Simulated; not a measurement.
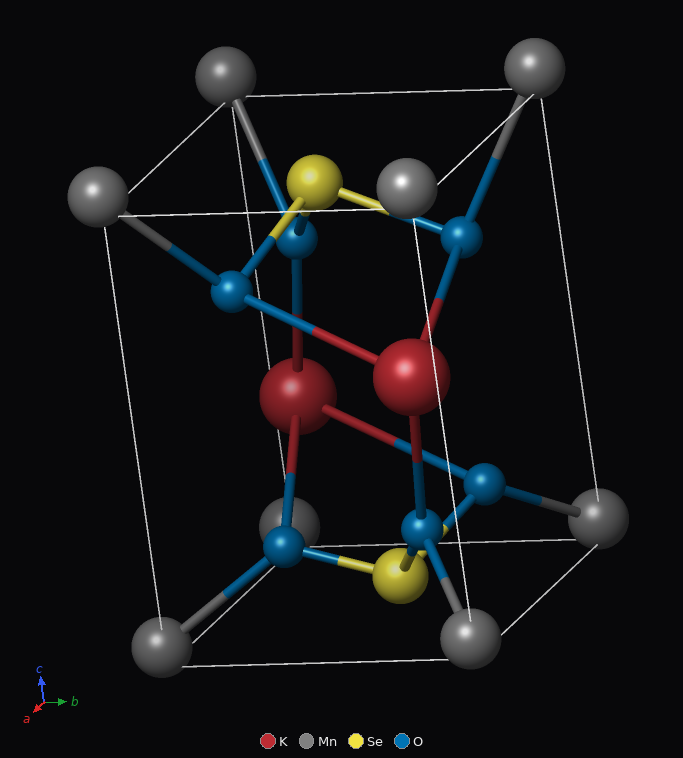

Shown here is a ball-and-stick view of the crystal, taken slightly off an axis. Atoms at the boundary of the cell (the run's own, in a reduced setting) (the box) are drawn once for each face, edge or corner they touch.

```xyz
11
Lattice="-2.8874 5.0019 -0.0012 -5.7783 -0.0020 0.0000 -2.8885 1.6651 6.4040" Properties=species:S:1:pos:R:3 pbc="T T T"
K    -8.7036    4.9132    3.6681
K    -2.8142    1.7471    2.4998
Mn   -8.6737    5.0071    0.2622
Se   -5.7707    3.1511    5.7042
Se   -5.7440    3.3595    0.6078
O    -4.2708    2.3792    4.7504
O    -5.9406    5.0603    4.8923
O    -7.3629    2.3956    4.7107
O    -7.1581    4.0354    1.4125
O    -4.5453    4.0646    1.2427
O    -5.8686    1.7511    1.2857
```

All computed values are from DFT, PAW plane waves, LDA. Settings: a plane-wave cutoff of 420 eV, k-points about 0.33 Å⁻¹ apart, Gaussian smearing of 0.2 eV, collinear spins. The state is ferromagnetic.

Q: List the Bader charges.

A: K +0.85 e; Mn +1.42 e; Se +1.13 to +1.97 e; O -1.20 to -0.90 e.

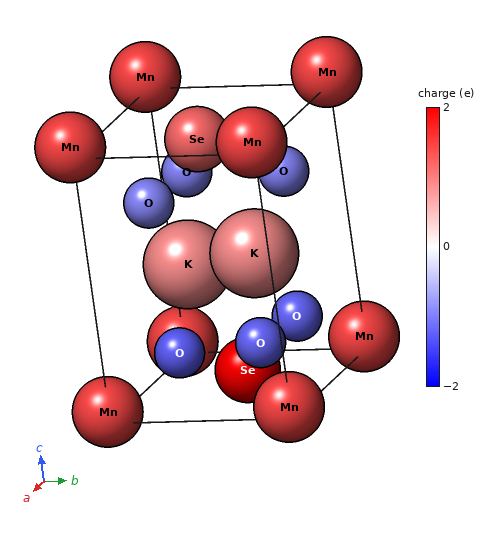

The atoms coloured by those charges.

Provenance: a known structure type with the cell strained and the atoms shaken on purpose; not relaxed. A calculation with the program used it as input.

At this level of theory the cell isn't at rest (stretched, at -9 GPa and force components up to 7.2 eV/Å), so its distances can differ from those at equilibrium, the more so the softer the solid, and its magnetic state may change on relaxation.

The run behind this (11 atoms in its input) took 83 s on 2 threads (processor not recorded). The program was a development build.
